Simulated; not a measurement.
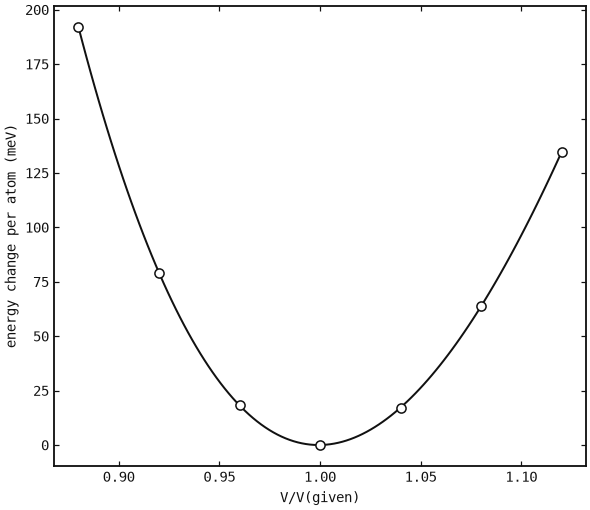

The picture above shows the energy change per atom against V/V(given).

How it was computed, with an electronic-structure code: plane-wave DFT, scalar-relativistic PAW made under PBE with cores redone for the functional, no dispersion; the given relaxed cell is scaled uniformly, energy at zero smearing counts from the unscaled cell, pressure at the given Fermi-Dirac smearing is positive in compression. Level: PBEsol, no spin polarisation.

**For which of these solids was it computed?**
A. Ta, P6/mmm (No. 191), 18.0 Å³/atom
B. Lu, Fd-3m (No. 227), 46.2 Å³/atom
C. P, P6_3/mmc (No. 194), 14.1 Å³/atom

A, Ta: energy change per atom from 0 meV to 192 meV, V0 17.99 Å³/atom, B0 197 GPa. The others give: Lu, energy change per atom from 0.00 meV to 24.13 meV, V0 45.88 Å³/atom, B0 11.1 GPa; P, energy change per atom from 0.00 meV to 77.62 meV, V0 14.05 Å³/atom, B0 105 GPa.

Timing: 21 timed runs behind this (PBEsol equation of state; inputs of 2 to 4 atoms) needed 2.2 to 5.3 s of wall time each (median 4.2 s), on 2 threads of Arm Neoverse N1 (where recorded). Some hosts were shared, so the times are rough. The program was a development build.
